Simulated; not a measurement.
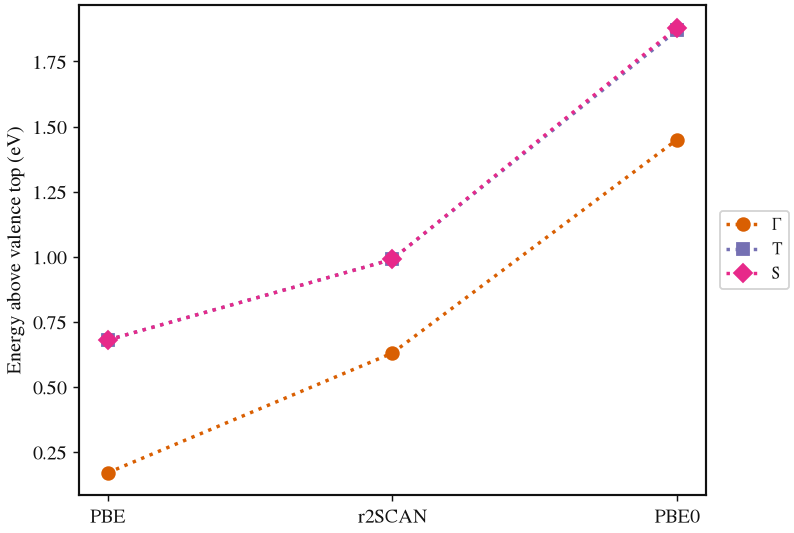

Lowest conduction level at each named k point, counted from the valence-band top at Γ, by several methods on one cell of AlIn₂Sb₃ (ordered alloy on zincblende lattice), space group Imm2, 6 atoms in the primitive cell, relaxed with r2SCAN; a = 7.86 Å, b = 7.86 Å, c = 7.86 Å, α = 146.42°, β = 60.03°, γ = 131.79°. All runs are without spin-orbit coupling and carry no moments. In reduced coordinates of the cell that was run, T is (0.5, 0, −0.5) and S is (0.5, 0, 0).

| method | program | Γ (eV) | T (eV) | S (eV) |
| --- | --- | --- | --- | --- |
| PBE | unnamed code | 0.17 | 0.68 | 0.68 |
| r2SCAN | unnamed code | 0.63 | 0.99 | 0.99 |
| PBE0 | unnamed code | 1.45 | 1.87 | 1.88 |

> What does HSE06 give? It was run as: HSE06, built-in PAW set, 4×4×4 k mesh, 420 eV cutoff, fixed occupations.

HSE06 screens off the long-range part of PBE0's exact exchange, so it lies between PBE and PBE0, here 0.58 eV under PBE0 at Γ. HSE06 gives 0.87 eV at Γ, 1.27 eV at T and 1.27 eV at S, which is +0.70 eV from PBE at Γ.

> Does HSE06 shift these levels rigidly from PBE?

The shifts are +0.70 eV at Γ, +0.59 eV at T and +0.59 eV at S, and at points that aren't plotted +0.54 eV (R), +0.62 eV (W), +0.53 eV (Z), +0.53 eV (X) and +0.61 eV (Y): over the named points that both runs hold, a spread of 0.17 eV on a mean of 0.59 eV, so one shift describes them only roughly.

> How do the methods rank at Γ?

From low to high: PBE 0.17, r2SCAN 0.63, HSE06 0.87, PBE0 1.45 eV.

Settings. PBE: built-in PAW set, 8×8×8 k mesh, 420 eV cutoff, Fermi-Dirac smearing of 0.02 eV. r2SCAN: built-in PAW set, 8×8×8 k mesh, 500 eV cutoff, fixed occupations. PBE0: built-in PAW set, 4×4×4 k mesh, 420 eV cutoff, fixed occupations.

The cell was built by a generator and needn't be a form met in nature. Spin-orbit coupling is left out, which matters for Sb and In. r2SCAN, HSE06 and PBE0: the PAW data sets were made with another functional. LDA, GGA and most meta-GGA functionals understate gaps. HSE06 and PBE0: the k mesh is coarse, so the values aren't converged, least of all with exact exchange. In reduced coordinates of the cell that was run, R is (0.5, −0.5, 0), W is (0.75, −0.25, −0.25), Z is (0.5, −0.5, 0.5), X is (0.278, −0.278, −0.278) and Y is (0.306, 0.306, −0.306).

Wall time of the runs with 6 atoms in the input: PBE band structure, 31 s; r2SCAN single point, 49 s; HSE06 single point, 4.9 min; PBE0 single point, 5 min. They ran on 4 threads of Arm Neoverse V1. Launch command: `dft run input.yaml --threads 4 --pin off --max-ram 6451MiB --backend cpu --events-out ev --progress --plain --runs-dir out`. The times give a sense of scale, and aren't a controlled comparison. The hosts were shared, so the times are rough. The program was a development build.
